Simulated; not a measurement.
Ni (Fm-3m, No. 225): the geometry relaxed with the program, DFT r2SCAN, scalar-relativistic, plane waves, PAW; the starting structure was generated, so it need not be a known form of this composition.

```cif
data_structure
_symmetry_space_group_name_H-M 'Fm-3m'
_symmetry_Int_Tables_number 225
_cell_length_a 3.4775
_cell_length_b 3.4775
_cell_length_c 3.4775
_cell_angle_alpha 90.000
_cell_angle_beta 90.000
_cell_angle_gamma 90.000
_cell_volume 42.05
loop_
_atom_site_label
_atom_site_type_symbol
_atom_site_symmetry_multiplicity
_atom_site_Wyckoff_symbol
_atom_site_fract_x
_atom_site_fract_y
_atom_site_fract_z
_atom_site_occupancy
Ni1 Ni 4 b 0.50000 0.00000 0.00000 1
```

Q: What will an integrated-DPC-like image along [211] show? Simulated as the projected potential of neutral atoms (B = 0.5 Å²) blurred by a 0.62 Å probe, the thin-sample limit of integrated differential phase contrast. The display is stretched by a gamma of 0.65; percentages refer to the linear signal. Shot noise and a slight drift were added.

A: The columns repeat on a rectangular net of 1.23 × 2.01 Å (plane group p2mm). All columns are alike (Ni). The shortest distance between visible columns is 1.23 Å in projection. Along the beam the structure repeats every 4.26 Å (by the cell; the image doesn't show it).

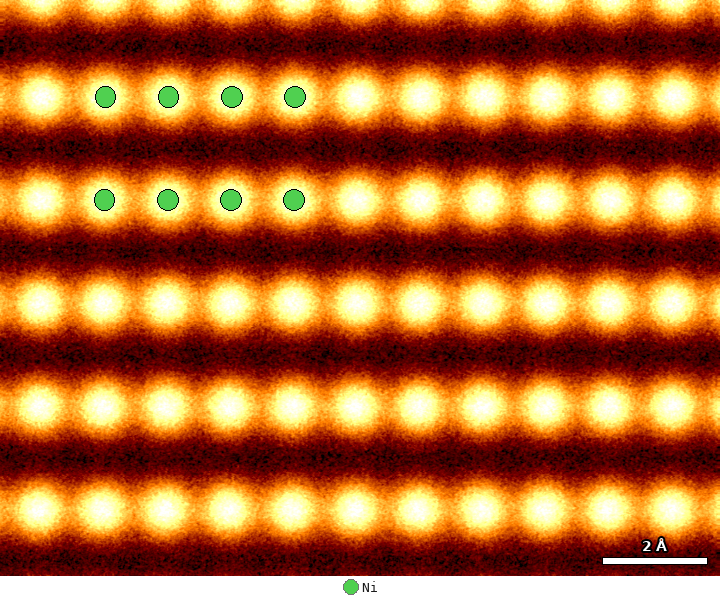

The simulated image, with the columns of the model marked in one corner.

The r2SCAN cell relaxation behind this needed 2.4 min of wall time on one thread (processor not recorded). The program was a development build.
